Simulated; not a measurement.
# Rb$_{2}$Te: Wannier-function calculation

System: Rb$_{2}$Te (Fm-3m, 3 atoms in the cell).
Method: DFT, PBE, plane waves, PAW.

The structure was built on a prototype by a generator. The geometry comes from this level: r2SCAN.

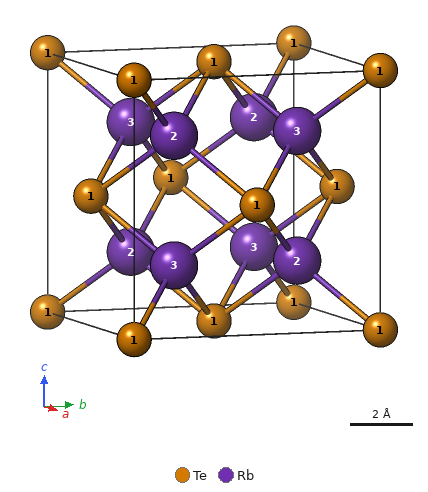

The structure (ball-and-stick view of the cell 4 times as large as that of the calculation, set on its symmetry axes, seen slightly off an axis; atoms are numbered from 1 in the order of the input). An atom can appear more than once, as a periodic image.

### Input
```yaml
crystal:
  lattice:
    - [0.0, 4.2761695794, 4.2761695794]
    - [4.2761695794, 0.0, 4.2761695794]
    - [4.2761695794, 4.2761695794, 0.0]
  atoms:
    - { symbol: Te, position: [0.0, 0.0, 0.0] }
    - { symbol: Rb, position: [0.25, 0.25, 0.25] }
    - { symbol: Rb, position: [0.75, 0.75, 0.75] }
kpoints:
  mp_grid: { grid: [4, 4, 4] }
  band_path:
    path:
      - [[0.0, 0.0, 0.0], [0.5, 1.414993997947e-35, 0.5], [0.625, 0.25, 0.625]]
      - [[0.375, 0.375, 0.75], [0.0, 0.0, 0.0], [0.5, 0.5, 0.5], [0.5, 0.25, 0.75], [0.5, 1.414993997947e-35, 0.5]]
    npoints: 10
hamiltonian:
  xc: pbe
scf:
  occupations: { method: fixed }
  n_extra_bands: 6
output:
  forces: false
  stress: false
  eigenvalues: true
  wannier:
    kmesh: [4, 4, 4]
    projections: [{ species: Si, l: p }]
    minimise: true
    write_hr: true
    conv_tol: 1.0e-08
    max_iter: 1000
    disentanglement: { window: [-7.18, 16.73], frozen_window: [-4.18, 5.53] }
```

Run as:
```bash
dft run input.yaml --threads 4 --pin off --max-ram 3686MiB --backend cpu --events-out ev --progress --plain --runs-dir out
```

### What the program printed
```
Error: inconsistent input (output.wannier.projections[].species, crystal.atoms): output.wannier: Si is not a species of this cell
```

### Outcome

| quantity | value |
| --- | --- |
| outcome | refused by the program |
| space group (tolerance 0.01 Å) | Fm-3m (225) |
| hardware | 4 threads of Arm Neoverse V1, 24 GiB of memory available, shared host |

### Diagnosis

Some settings of this run were drawn to be unusual or wrong. The program refused the input: “inconsistent input (output.wannier.projections[].species, crystal.atoms): output.wannier: Si is not a species of this cell”

Time and hardware: the run behind this (3 atoms in its input) lasted 0.06 s of wall time on 4 threads of Arm Neoverse V1. The machine was shared, and the program was a development build.
